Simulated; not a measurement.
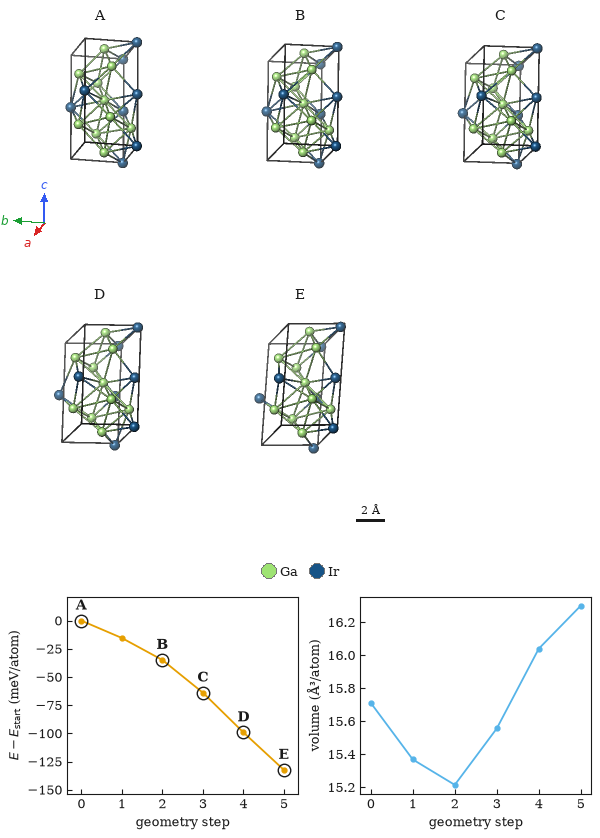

Frames of a relaxation of a crystal of Ga3Ir (a generated structure, set up in P1) (coarse preliminary run), marked on the history of the run. Style: ball-and-stick. Shown: the cell of the calculation, from a free direction.

The calculation used DFT PBE, scalar-relativistic, plane waves, PAW. (plane-wave cutoff 420 eV; k-point mesh 6 × 6 × 4; occupations gaussian; smearing width 0.2 eV; no spin polarisation; cell and atoms relaxed; force threshold 0.025 eV/Å; at most 60 steps)

**What happens along the run?**

The run was cut off at its time limit before it had confirmed the relaxation, so the last structure need not be the relaxed one. The energy falls by 132 meV per atom in 5 geometry steps. Largest force component: 0.36 eV/Å at the start, 0.1 eV/Å at the end. The pressure goes from −1.37 to 0.00 GPa. The atom that moves furthest relative to the cell is an Ir atom (0.49 Å along [3 3 −1]). Largest moves by element: Ir 0.49 Å, Ga 0.28 Å. The drawn cell changes as follows: a 3.937 → 4.156 Å (+5.5 %), b 3.963 → 4.178 Å (+5.4 %), c 8.064 → 7.801 Å (−3.3 %), α 90.1° → 96.6°, β 90.2° → 96.7°, γ 87.4° → 76.8°; the volume changes by +3.7 %. Some distances before and after: Ga–Ir 2.899 → 3.946 Å, Ga–Ir 2.904 → 3.893 Å, Ga–Ir 2.794 → 3.561 Å, Ga–Ir 2.878 → 3.575 Å. The space group stays P1 (No. 1). From step 0 to 2: a Ga atom moves most (0.18 Å), volume −3.2 %, energy −34.9 meV per atom. From step 2 to 3: an Ir atom moves most (0.08 Å), volume +2.2 %, energy −29.0 meV per atom. From step 3 to 4: an Ir atom moves most (0.23 Å), volume +3.1 %, energy −35.2 meV per atom. From step 4 to 5: Ir atoms move most (0.12 Å), volume +1.6 %, energy −33.3 meV per atom.

```
step  E − E(0), meV/atom  largest force component, eV/Å  pressure, GPa  volume, Å³/atom
   0                0.00                         0.3565          -1.37           15.711
   1              -15.39                         0.1220           1.07           15.368
   2              -34.91                         0.6132           4.09           15.214
   3              -63.91                         0.5074           2.31           15.556
   4              -99.14                         0.2773           0.54           16.040
   5             -132.40                         0.1018           0.00           16.300
```

Time and hardware: the PBE cell relaxation behind this (8 atoms in its input) was stopped at its time limit after 7.8 min of wall time on one thread of AMD EPYC 7R43 (Zen 3), with a peak memory of 0.76 GiB. Launch command: `dft run input.yaml --threads 1 --pin off --max-ram 2560MiB --backend cpu --events-out ev --progress --plain --runs-dir out`. The host was shared with other jobs. The program was a development build.
